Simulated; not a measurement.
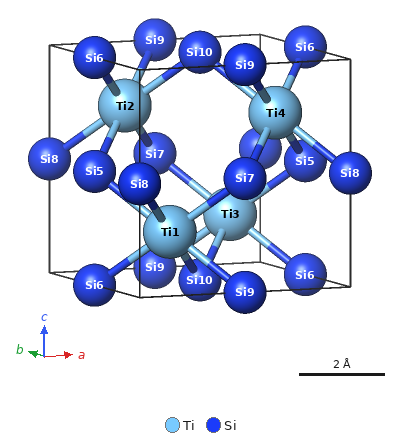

**Figure 1.** The structure as given in the input (ball-and-stick view of the cell of the calculation, seen slightly off an axis; atoms are numbered from 1 in the order of the input). An atom can appear more than once, as a periodic image. Near neighbours in the periodic cell (some may lie outside the picture): Ti has 6 Si at 2.34 Å; Si has 4 Ti at 2.34 Å.

**What a change does: single-point calculation on Ti₂Si₃**

System: Ti₂Si₃ (Pn-3m, 10 atoms in the cell).
Method of run A: DFT PBE, scalar-relativistic, plane waves, PAW, no spin polarisation.

The structure was made by a generator, so it may or may not be a known phase. Text and figures count atoms from 1; the logs count them from 0 in places.

Input file, run A:
```yaml
crystal:
  lattice:
    - [5.41177913, 0.0, 0.0]
    - [0.0, 5.41177913, 0.0]
    - [0.0, 0.0, 5.41177913]
  atoms:
    - { symbol: Ti, position: [0.25, 0.25, 0.25] }
    - { symbol: Ti, position: [0.25, 0.75, 0.75] }
    - { symbol: Ti, position: [0.75, 0.75, 0.25] }
    - { symbol: Ti, position: [0.75, 0.25, 0.75] }
    - { symbol: Si, position: [0.0, 0.5, 0.5] }
    - { symbol: Si, position: [0.0, 0.5, 0.0] }
    - { symbol: Si, position: [0.5, 0.0, 0.5] }
    - { symbol: Si, position: [0.0, 0.0, 0.5] }
    - { symbol: Si, position: [0.5, 0.0, 0.0] }
    - { symbol: Si, position: [0.5, 0.5, 0.0] }
basis:
  ecutwfc: 420
kpoints:
  mp_grid: { grid: [4, 4, 4] }
hamiltonian:
  xc: pbe
scf:
  occupations: { method: gaussian, width: 0.1 }
  lower_state_search: "off"
output:
  forces: true
  stress: true
  eigenvalues: true
```

Command:
```bash
dft run input.yaml --threads 1 --pin off --max-ram 2560MiB --backend cpu --events-out ev --progress --plain --runs-dir out
```

Hardware: 1 thread of Intel Xeon @ 2.50GHz (Skylake/Cascade Lake), 189 GiB of memory available, shared host.

Output, shortened to warnings, some set-up lines, iterations and results (run A):
```
Basis set: ecut = 420 eV, 3071 PW (Γ), exchange–correlation on 80×80×80 points (8 copies of the dense FFT grid, shifted against one another)
Symmetry: 48 space group operations
k-points: 10 of 64
Initial density: superposition of atomic densities (neutral atoms: chi_scale 0, normalization atom), corrected by the library's trained network
[...]
SCF iter   1: F=—  HF=-13807.309661 eV  |F-HF|=—  |Δ(HF+E_count)|=         —  Δρ=1.16e-2  dr2=2.59e-1  ethr=1.77e-3  ⟨swp⟩=6.0  Hψ=1939  notcnv=0
SCF iter   2: F=—  HF=-13807.277353 eV  |F-HF|=—  |Δ(HF+E_count)|=   3.23e-2  Δρ=5.09e-3  dr2=4.50e-2  ethr=3.59e-4  ⟨swp⟩=2.0  Hψ=659  notcnv=0  defer=27
SCF iter   3: F=—  HF=-13807.275271 eV  |F-HF|=—  |Δ(HF+E_count)|=   2.08e-3  Δρ=1.20e-3  dr2=1.36e-3  ethr=6.25e-5  ⟨swp⟩=2.0  Hψ=570  notcnv=0  defer=27
SCF iter   4: F=—  HF=-13807.276098 eV  |F-HF|=—  |Δ(HF+E_count)|=   8.26e-4  Δρ=2.23e-4  dr2=1.16e-4  ethr=1.89e-6  ⟨swp⟩=2.2  Hψ=610  notcnv=0  defer=27
SCF iter   5: F=—  HF=-13807.276143 eV  |F-HF|=—  |Δ(HF+E_count)|=   4.59e-5  Δρ=6.72e-5  dr2=1.35e-5  ethr=1.61e-7  ⟨swp⟩=2.0  Hψ=542  notcnv=0  defer=27
SCF iter   6: F=—  HF=-13807.275950 eV  |F-HF|=—  |Δ(HF+E_count)|=   1.93e-4  Δρ=1.71e-5  dr2=7.32e-7  ethr=1.88e-8  ⟨swp⟩=2.0  Hψ=536  notcnv=0  defer=27
SCF iter   7: F=-13807.275950 eV  HF=-13807.275950 eV  |F-HF|=4.27e-8  |Δ(HF+E_count)|=   1.77e-7  Δρ=5.52e-6  dr2=8.52e-8  ethr=1.39e-10  ⟨swp⟩=10.0  Hψ=1934  notcnv=0
SCF 1 converged in 7 iterations: F = -13807.275950 eV  dr2 = 8.52e-8
SCF converged after 7 iterations
Free energy (F): -13807.275950 eV
Harris-Foulkes:  -13807.275950 eV  (|F-HF|=4.27e-8)
Internal energy: -13807.236838 eV  (E = F + TS)
E sigma→0 (E₀):  -13807.256394 eV
Entropy (-TS):   -0.039112 eV (-3.911 meV/atom)
Fermi energy:    10.950757 eV
--- Per-component energies (eV) ---
  E_band       = -612.383081
  E_kinetic    = 1380.683112
  E_local      = -4529.666070  (includes V_loc(G=0)·N_el)
  E_nonlocal   = 204.066158
  E_hartree    = 1916.556909
  E_xc         = -737.776141
  E_vxc        = -790.289167  (∫ρ·V_xc dr)
  E_paw        = -7275.048259  (= ΣΔE_a)
  E_vpaw       = -710.279192  (= ΣTr[D̂ρ^β])
  E_aug_tail   = 0.000528  (compensation charges beyond the density's cutoff)
  E_ewald      = -4766.053076
  E_smearing   = -0.039112  (= −TS)
  E_closure    = 0.000000  (closes the sum)
  Σ components = -13807.275950   (vs F -13807.275950, Δ=0.00e0)
--- Forces (eV/Å), atoms counted from 1 ---
  atom   1  Ti     0.00000000    -0.00000000     0.00000000
  atom   2  Ti     0.00000000    -0.00000000     0.00000000
  atom   3  Ti     0.00000000    -0.00000000     0.00000000
  atom   4  Ti     0.00000000    -0.00000000    -0.00000000
  atom   5  Si     0.00000000    -0.00000000    -0.00000000
  atom   6  Si     0.00000000     0.00000000    -0.00000000
  atom   7  Si     0.00000000     0.00000000     0.00000000
  atom   8  Si     0.00000000     0.00000000    -0.00000000
  atom   9  Si     0.00000000    -0.00000000     0.00000000
  atom  10  Si     0.00000000     0.00000000    -0.00000000
  max |Σ_I F_I| component: 8.10e-18 eV/Å
--- Stress (GPa, compression-positive) ---
       29.259762       0.000000       0.000000
        0.000000      29.259762       0.000000
        0.000000       0.000000      29.259762
  P = ⅓ Tr σ = 29.2598 GPa (292.598 kbar)
```

The input of run B differs as follows (lines with − go, lines with + come):
```diff
-    - [5.41177913, 0.0, 0.0]
-    - [0.0, 5.41177913, 0.0]
-    - [0.0, 0.0, 5.41177913]
+    - [5.8660014817, 0.0, 0.0]
+    - [0.0, 5.8660014817, 0.0]
+    - [0.0, 0.0, 5.8660014817]
-    - { symbol: Ti, position: [0.25, 0.25, 0.25] }
-    - { symbol: Ti, position: [0.25, 0.75, 0.75] }
-    - { symbol: Ti, position: [0.75, 0.75, 0.25] }
-    - { symbol: Ti, position: [0.75, 0.25, 0.75] }
+    - { symbol: Ti, position: [0.25, 0.25, 0.25], spin: 1.0 }
+    - { symbol: Ti, position: [0.25, 0.75, 0.75], spin: 1.0 }
+    - { symbol: Ti, position: [0.75, 0.75, 0.25], spin: 1.0 }
+    - { symbol: Ti, position: [0.75, 0.25, 0.75], spin: 1.0 }
+  populations: true
+magnetization:
+  spin_polarized: true
```

Predict how the results change.

With the same functional and potentials, run B lies 330.2 meV per atom lower. The pressure goes from 29.26 to 0.02 GPa. The volume per atom goes from 15.85 to 20.18 Å³. With spin allowed, the absolute moment of the cell comes to 0.00 μB. The SCF takes 17 iterations against 7. The plane waves at Γ go from 3071 to 3911. On the same kind of shared host run B took about 5.6 times as long. The two runs start from different initial densities, which also moves the count.

Output, shortened to warnings, some set-up lines, iterations and results (run B):
```
WARN: the starting moments were not kept: the SCF closed with an absolute magnetisation of 3.5e-5 μB, where they sum to 4 μB in size (4 sites). That is at most 0.1 of that sum. Measured as dr2_m measures the in/out step, that magnetisation stands 7.5e-11 eV from none, at or under the dr2_threshold of 1.0e-7 eV: it is no larger than a step whose dr2_m would equal this threshold. The system may …
Basis set: ecut = 420 eV, 3911 PW (Γ), exchange–correlation on 80×80×80 points (8 copies of the dense FFT grid, shifted against one another)
Symmetry: 48 space group operations
k-points: 10 of 64
Initial density: superposition of atomic densities (chi_scale 0.1, normalization cell)
[...]
SCF iter   1: F=—  HF=-13810.913051 eV  |F-HF|=—  |Δ(HF+E_count)|=         —  Δρ=4.47e-2 (↑4.47e-2 ↓2.33e-2)  dr2=4.52e0  dr2_m=1.44e0  M=1.113 μB ∫|m|=1.493 μB  β_m=0.30  …
SCF iter   2: F=—  HF=-13810.535569 eV  |F-HF|=—  |Δ(HF+E_count)|=   3.77e-1  Δρ=2.42e-2 (↑2.42e-2 ↓2.23e-2)  dr2=1.40e0  dr2_m=6.80e-1  M=1.241 μB ∫|m|=1.521 μB  β_m=0.30  …
SCF iter   3: F=—  HF=-13810.503238 eV  |F-HF|=—  |Δ(HF+E_count)|=   3.23e-2  Δρ=1.76e-2 (↑1.57e-2 ↓1.76e-2)  dr2=6.48e-1  dr2_m=3.82e-1  M=1.167 μB ∫|m|=1.412 μB  β_m=0.30  …
SCF iter   4: F=—  HF=-13810.462966 eV  |F-HF|=—  |Δ(HF+E_count)|=   4.03e-2  Δρ=1.24e-2 (↑1.24e-2 ↓1.10e-2)  dr2=3.74e-2  dr2_m=2.42e-1  M=1.014 μB ∫|m|=1.251 μB  β_m=0.30  …
SCF iter   5: F=—  HF=-13810.496985 eV  |F-HF|=—  |Δ(HF+E_count)|=   3.40e-2  Δρ=9.22e-3 (↑9.22e-3 ↓9.19e-3)  dr2=2.01e-2  dr2_m=1.52e-1  M=0.904 μB ∫|m|=1.123 μB  β_m=0.30  …
[... 8 lines ...]
SCF iter  14: F=—  HF=-13810.577689 eV  |F-HF|=—  |Δ(HF+E_count)|=   3.40e-4  Δρ=2.21e-5 (↑2.21e-5 ↓1.51e-5)  dr2=1.10e-7  dr2_m=6.07e-7  M=0.002 μB ∫|m|=0.003 μB  β_m=0.95  …
SCF iter  15: F=-13810.577671 eV  HF=-13810.577671 eV  |F-HF|=5.04e-8  |Δ(HF+E_count)|=   1.83e-5  Δρ=5.10e-6 (↑5.10e-6 ↓4.91e-6)  dr2=4.70e-8  dr2_m=3.76e-8  M=0.000 μB …
SCF iter  16: F=-13810.577671 eV  HF=-13810.577671 eV  |F-HF|=2.01e-9  |Δ(HF+E_count)|=   1.32e-7  Δρ=1.44e-6 (↑1.44e-6 ↓9.97e-7)  dr2=1.45e-9  dr2_m=2.52e-9  M=-0.000 μB …
SCF iter  17: F=-13810.577671 eV  HF=-13810.577671 eV  |F-HF|=3.82e-11  |Δ(HF+E_count)|=   6.90e-9  Δρ=1.96e-7 (↑1.96e-7 ↓1.45e-7)  dr2=6.81e-11  dr2_m=3.61e-11  M=-0.000 μB …
SCF 1 converged in 17 iterations: F = -13810.577671 eV  dr2 = 6.81e-11
SCF converged after 17 iterations
Magnetization: -0.0000 μB (36.0000 up, 36.0000 down)
Absolute magnetization: 0.0000 μB (∫|ρ↑−ρ↓|, with the PAW one-centre terms)
Spin contamination: 0.0000 ħ² per cell (⟨S²⟩ above its minimum at these occupations)
Per-site moments (μB) at R_I (Å): [(-4.814260179154685e-6, 1.0477719247440551), (-4.814260179100557e-6, 1.0477719247440551), (-4.814260179032335e-6, 1.0477719247440551), (-4.814260179150079e-6, 1.0477719247440551), (6.132498008939835e-7, 1.0477719247440551), (6.132498009207747e-7, …
Free energy (F): -13810.577671 eV
Harris-Foulkes:  -13810.577671 eV  (|F-HF|=3.82e-11)
Internal energy: -13810.529272 eV  (E = F + TS)
E sigma→0 (E₀):  -13810.553472 eV
Entropy (-TS):   -0.048399 eV (-4.840 meV/atom)
Fermi energy:    7.919002 eV
--- Per-component energies (eV) ---
  E_band       = -829.025596
  E_kinetic    = 1327.027104
  E_local      = -5009.416525  (includes V_loc(G=0)·N_el)
  E_nonlocal   = 191.803264
  E_hartree    = 2062.594067
  E_xc         = -718.624943
  E_vxc        = -764.801649  (∫ρ·V_xc dr)
  E_paw        = -7266.909703  (= ΣΔE_a)
  E_vpaw       = -698.825869  (= ΣTr[D̂ρ^β])
  E_aug_tail   = 0.000541  (compensation charges beyond the density's cutoff)
  E_ewald      = -4397.003078
  E_smearing   = -0.048399  (= −TS)
  E_closure    = 0.000000  (closes the sum)
  Σ components = -13810.577671   (vs F -13810.577671, Δ=0.00e0)
--- Forces (eV/Å), atoms counted from 1 ---
  atom   1  Ti     0.00000000     0.00000000    -0.00000000
  atom   2  Ti     0.00000000    -0.00000000     0.00000000
  atom   3  Ti     0.00000000     0.00000000     0.00000000
  atom   4  Ti     0.00000000    -0.00000000    -0.00000000
  atom   5  Si     0.00000000     0.00000000    -0.00000000
  atom   6  Si    -0.00000000     0.00000000    -0.00000000
  atom   7  Si     0.00000000     0.00000000     0.00000000
  atom   8  Si     0.00000000     0.00000000     0.00000000
  atom   9  Si     0.00000000    -0.00000000     0.00000000
  atom  10  Si    -0.00000000    -0.00000000     0.00000000
  max |Σ_I F_I| component: 5.78e-19 eV/Å
--- Stress (GPa, compression-positive) ---
        0.024795       0.000000       0.000000
        0.000000       0.024795       0.000000
        0.000000       0.000000       0.024795
  P = ⅓ Tr σ = 0.0248 GPa (0.248 kbar)
--- Löwdin populations: 10 sites ---
  site symbol       q [e]    m [muB]
     0     Ti     11.3825    -0.0000
     1     Ti     11.3825    -0.0000
     2     Ti     11.3825    -0.0000
     3     Ti     11.3825    -0.0000
[...]
```

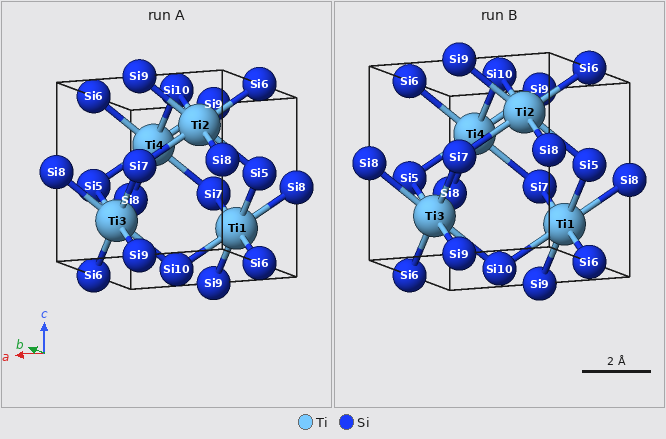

**Figure 2.** The two input geometries at one scale (ball-and-stick view of the cell of the calculation, seen at an oblique angle). No atom moves by more than 0.005 Å relative to the cell. The volume changes by +27.4 %, with a = b = c 5.412 → 5.866 Å (+8.4 %). Among the contacts that change: Ti1–Si10 2.343 → 2.540 Å.

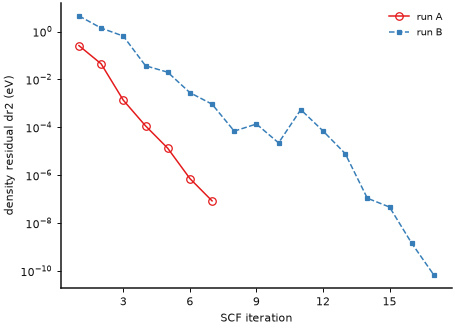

**Figure 3.** Convergence of the two runs: density residual dr2 against the SCF iteration. Run A takes 7 iterations in all, and run B takes 17.

The two runs side by side:

```tsv
quantity	run A	run B
outcome	converged	converged
free energy per atom (eV)	−1380.7276	−1381.0578
energy per atom, smearing taken to zero (eV)	−1380.7256	−1381.0553
gap on the mesh (eV)	0.00	0.00
pressure (GPa)	29.26	0.02
volume per atom (Å³)	15.85	20.18
largest force (eV/Å)	0.000	0.000
SCF iterations	7	17
irreducible k-points	10	10
plane waves at Γ	3071	3911
net moment of the cell (μB)	–	0.00
absolute moment of the cell (μB)	–	0.00
wall time (shared host)	10 s	57 s
```

For run A: The cell is under a pressure of 29 GPa at this level, so it is not at its volume of zero pressure. For run B: Warnings: starting moments were lost or changed.
